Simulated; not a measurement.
**Geometry relaxation of AlCo (part 2 of 2)**

AlCo (Fm-3m, 2 atoms in the cell); DFT, PBE, PAW with the program's default frozen-core files, scalar-relativistic, no spin polarisation; cutoff 420 eV, 16×16×16 k-mesh, Fermi–Dirac smearing of 0.05 eV. The structure was built on a prototype by a generator; it need not be a known phase. Its volume is 0.62 times that of the source entry. It belongs to a series of runs on one base structure; here: rocksalt relaxed under pressure, PAW files.

Geometry of the input (Å; fractional positions):
```
0.0000  2.0414  2.0414
2.0414  0.0000  2.0414
2.0414  2.0414  0.0000
Co 0.0000  0.0000  0.0000
Al 0.5000  0.5000  0.5000
```

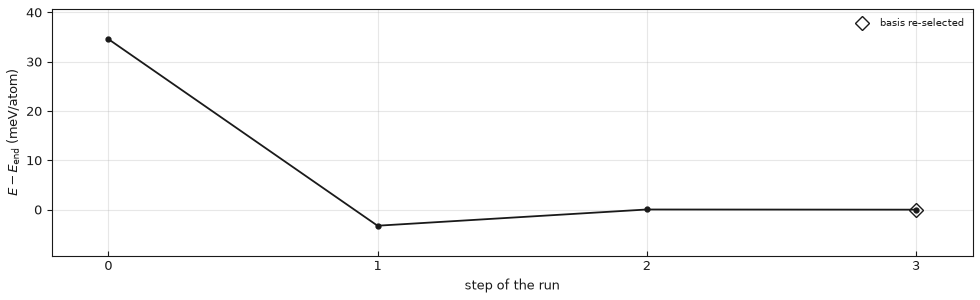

Progress of the relaxation, step by step (the first geometry is step 0 here and step 1 in the log). Over 2 geometry steps the energy falls by 34.6 meV per atom. All forces vanish by symmetry, so only the cell relaxes. Pressure: 152.66 GPa at the start and 150.01 GPa at the end. The atoms keep their places relative to the cell (all moves are under 0.005 Å). The volume changes by +0.4 %, with a = b = c 4.083 → 4.089 Å (+0.1 %). The space group stays Fm-3m (No. 225). A last SCF at the same geometry on a re-selected plane-wave basis shifts the energy by next to nothing (0.0 meV per atom).

```
basis re-selected at this cell: Δ(F+E_penalty+E_count) = -6.809e-5 eV, ΔP = +0.007 GPa vs the last step (what re-selecting the basis moved, of the pressure what is left beyond the Pulay correction that the steps carried, after the strain that the cell walked since its last selection, with what the two solves' SCF thresholds leave and, on support functions, any second-order correction that the steps lacked; it is no measure of the basis error at this ecutwfc). This SCF's stress stands 6.00e-3 GPa from its target on what of the cell is left free (relax.cell.stress_tol is 7.50e-2 GPa) and its largest allowed force component is 4.27e-31 eV/Å (relax.f_tol is 5.00e-3 eV/Å): within both
SCF converged after 8 iterations
Free energy (F): -5659.918631 eV
Harris-Foulkes:  -5659.918631 eV  (|F-HF|=9.09e-13)
Internal energy: -5659.913091 eV  (E = F + TS)
E sigma→0 (E₀):  -5659.915861 eV
Entropy (-TS):   -0.005540 eV (-2.770 meV/atom)
Fermi energy:    20.772078 eV
--- Per-component energies (eV) ---
  E_band       = -173.667651
  E_kinetic    = 505.721410
  E_local      = -3290.512650  (includes V_loc(G=0)·N_el)
  E_nonlocal   = 487.685308
  E_hartree    = 1446.519249
  E_xc         = -205.946897
  E_vxc        = -243.599239  (∫ρ·V_xc dr)
  E_paw        = -2001.742271  (= ΣΔE_a)
  E_vpaw       = -526.001039  (= ΣTr[D̂ρ^β])
  E_aug_tail   = 0.000063  (compensation charges beyond the density's cutoff)
  E_ewald      = -2601.637302
  E_smearing   = -0.005540  (= −TS)
  E_closure    = 0.000000  (closes the sum)
  Σ components = -5659.918631   (vs F -5659.918631, Δ=0.00e0)
--- Forces (eV/Å), atoms counted from 1 ---
  atom   1  Co    -0.00000000     0.00000000     0.00000000
  atom   2  Al     0.00000000    -0.00000000    -0.00000000
  max |Σ_I F_I| component: 5.92e-31 eV/Å
--- Stress (GPa, compression-positive) ---
      150.005999       0.000000      -0.000000
        0.000000     150.005999       0.000000
       -0.000000       0.000000     150.005999
  P = ⅓ Tr σ = 150.0060 GPa (1500.060 kbar)
--- Band table (eV; the first three rows and the last of 145) ---
  k-point 0: bands = ["-74.1607", "-37.5869", "-37.5869", "-37.5869", "7.4458", "17.4100", "17.4100", "17.4100", "17.9082", "17.9082", "32.0127", "32.0127", "32.0127", "33.2491"]
  k-point 1: bands = ["-74.1604", "-37.5901", "-37.5877", "-37.5877", "7.5568", "17.3402", "17.4465", "17.4465", "17.8981", "17.8981", "31.0557", "31.9143", "31.9143", "32.9565"]
  k-point 2: bands = ["-74.1595", "-37.5991", "-37.5897", "-37.5897", "7.8869", "17.1400", "17.5100", "17.5100", "17.9152", "17.9152", "29.1862", "31.6668", "31.6668", "32.9205"]
  k-point 144: bands = ["-74.1523", "-37.6391", "-37.6391", "-37.6231", "14.9370", "15.2971", "15.2971", "17.4670", "19.7628", "21.1957", "21.4076", "21.4076", "24.0553", "34.9642"]
--- Relaxed structure (3 steps of the walk, 3 accepted, 1 SCFs on fresh bases) ---
  F+E_penalty+E_count = -5659.91863127 eV   max|allowed force component| = 4.273e-31 eV/Å   (the final SCF, on the basis selected at the relaxed cell)
  cell:  # Å, volume = 17.0882 Å³
    - [-6.994194267029337e-34, 2.0443506857317635, 2.0443506857317635]
    - [2.0443506857317635, 1.4649194594574829e-34, 2.0443506857317635]
    - [2.0443506857317635, 2.0443506857317635, 1.2495603758796293e-33]
  atoms:
    - { symbol: Co, position: [-4.1459087810536935e-37, 3.531700072749184e-37, 4.145908781054532e-37] }
    - { symbol: Al, position: [0.5, 0.5, 0.5] }
```

File rho_z.tsv
```
# z_ang	rho[e/angstrom^3]
# format = dft-planar-average/11
# lattice	-0.000000000	2.044350686	2.044350686
# lattice	2.044350686	0.000000000	2.044350686
# lattice	2.044350686	2.044350686	0.000000000
# sites	2
# site	27	0.000000000	0.000000000	-0.000000000
# site	13	2.044350686	2.044350686	2.044350686
0.000000	3.309442e0
0.144557	2.987661e0
0.289115	2.247944e0
0.433672	1.502865e0
0.578230	9.738824e-1
0.722787	6.589434e-1
0.867345	4.832891e-1
1.011902	3.873815e-1
1.156459	3.382029e-1
1.301017	3.151425e-1
1.445574	3.079090e-1
1.590132	3.151425e-1
1.734689	3.382029e-1
1.879247	3.873815e-1
2.023804	4.832891e-1
2.168361	6.589434e-1
2.312919	9.738824e-1
2.457476	1.502865e0
2.602034	2.247944e0
2.746591	2.987661e0
```

File v_z.tsv
```
# z_ang	v_es[eV]	v_tot[eV]
# format = dft-planar-average/11
# xc	pbe
# density_cutoff_ev	1680
# datasets	Co=:simpson_from_first_knot:soft	Al=:simpson_from_first_knot:soft
# lattice	-0.000000000	2.044350686	2.044350686
# lattice	2.044350686	0.000000000	2.044350686
# lattice	2.044350686	2.044350686	0.000000000
# sites	2
# site	27	0.000000000	0.000000000	-0.000000000
# site	13	2.044350686	2.044350686	2.044350686
0.000000	3.797209e0	-1.155218e1
0.144557	4.015103e0	-1.117557e1
0.289115	4.587791e0	-1.018462e1
0.433672	5.412054e0	-8.759397e0
0.578230	6.514614e0	-6.955046e0
0.722787	7.952299e0	-4.921665e0
0.867345	9.586731e0	-2.977496e0
1.011902	1.105699e1	-1.424839e0
1.156459	1.203930e1	-4.506449e-1
1.301017	1.250484e1	-3.494791e-2
1.445574	1.262919e1	5.567062e-2
1.590132	1.250484e1	-3.494791e-2
1.734689	1.203930e1	-4.506449e-1
1.879247	1.105699e1	-1.424839e0
2.023804	9.586731e0	-2.977496e0
2.168361	7.952299e0	-4.921665e0
2.312919	6.514614e0	-6.955046e0
2.457476	5.412054e0	-8.759397e0
2.602034	4.587791e0	-1.018462e1
2.746591	4.015103e0	-1.117557e1
```

Trajectory as extended XYZ (Å, eV, eV/Å), 4 frames, from step=1 to step=4
```
2
Lattice="0.0000 2.0414 2.0414 2.0414 0.0000 2.0414 2.0414 2.0414 0.0000" Properties=species:S:1:pos:R:3:forces:R:3 step=1 energy=-5659.84943 pressure_GPa=152.66
Co    0.0000    0.0000    0.0000    0.0000   0.0000   0.0000
Al    2.0414    2.0414    2.0414    0.0000   0.0000   0.0000
2
Lattice="0.0000 2.0446 2.0446 2.0446 0.0000 2.0446 2.0446 2.0446 0.0000" Properties=species:S:1:pos:R:3:forces:R:3 step=2 energy=-5659.92514 pressure_GPa=149.75
Co    0.0000    0.0000    0.0000    0.0000   0.0000   0.0000
Al    2.0446    2.0446    2.0446    0.0000   0.0000   0.0000
2
Lattice="0.0000 2.0444 2.0444 2.0444 0.0000 2.0444 2.0444 2.0444 0.0000" Properties=species:S:1:pos:R:3:forces:R:3 step=3 energy=-5659.91856 pressure_GPa=150.00
Co    0.0000    0.0000    0.0000    0.0000   0.0000   0.0000
Al    2.0444    2.0444    2.0444    0.0000   0.0000   0.0000
2
Lattice="0.0000 2.0444 2.0444 2.0444 0.0000 2.0444 2.0444 2.0444 0.0000" Properties=species:S:1:pos:R:3:forces:R:3 step=4 energy=-5659.91863 pressure_GPa=150.01
Co    0.0000    0.0000    0.0000    0.0000   0.0000   0.0000
Al    2.0444    2.0444    2.0444    0.0000   0.0000   0.0000
```

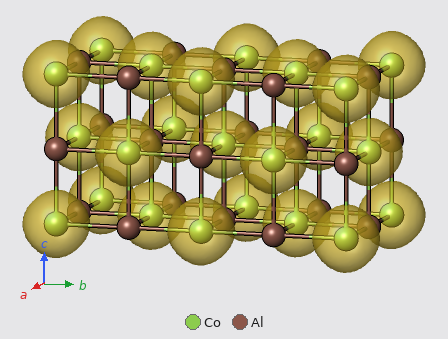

Isosurface of the valence pseudo-density at 0.8 e/Å³ (yellow), seen slightly off an axis. Sticks mark near contacts. The outline is the cell set on symmetry axes. At this value the density breaks into separate islands; it holds about 75 % of the electrons treated as valence (semicore included). It is pinched off along the Al–Co (2.04 Å) contacts. On the grid the lowest density along these lines, outside the cores, is 0.5 e/Å³ (Al–Co, 2.04 Å). In a PAW calculation such maps are meaningful between the atoms, not at the nuclei.

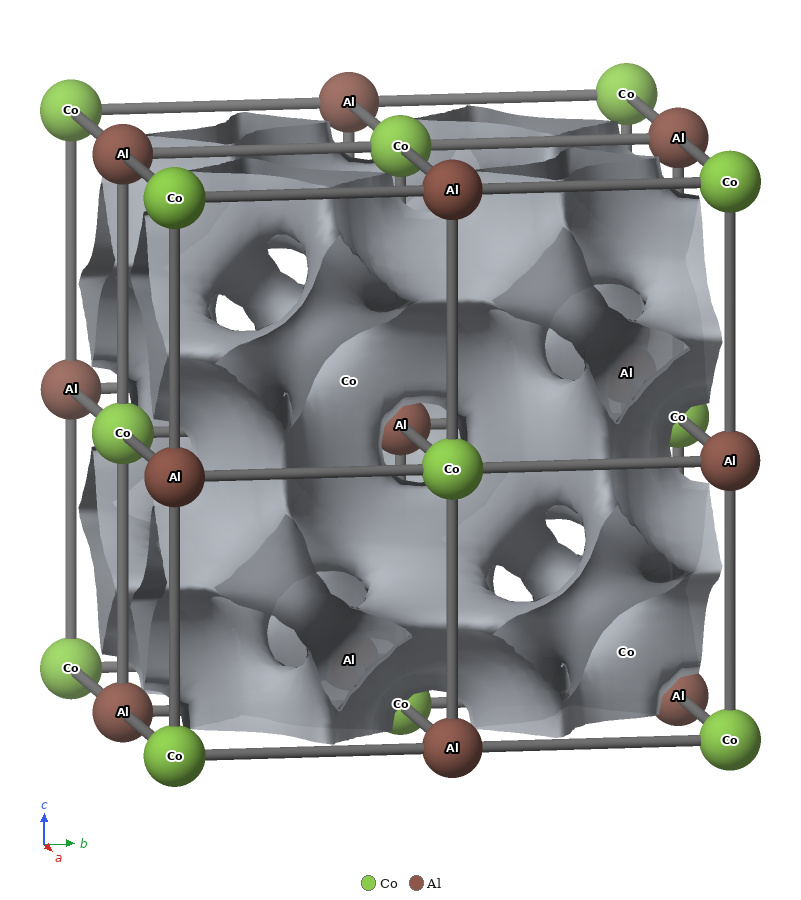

Isosurface of the ELF at 0.4 (grey), seen slightly off an axis. Core shells and regions of very low density are left out. Sticks mark near contacts. The outline is the cell set on symmetry axes. Along the contacts the grid gives the following. Al–Co (2.04 Å): the ELF is about 0.30 at the midpoint; no localised pair between them.

Cost: the run behind this (2 atoms in its input) took 6.7 s of wall time on one thread of Intel Xeon Platinum 8488C (Sapphire Rapids), with a peak memory of 0.41 GiB. The command was `dft run input.yaml --threads 1 --pin off --max-ram 3584MiB --backend cpu --events-out ev --progress --plain --runs-dir out`. The host was shared, so the time is rough. The program was a development build.
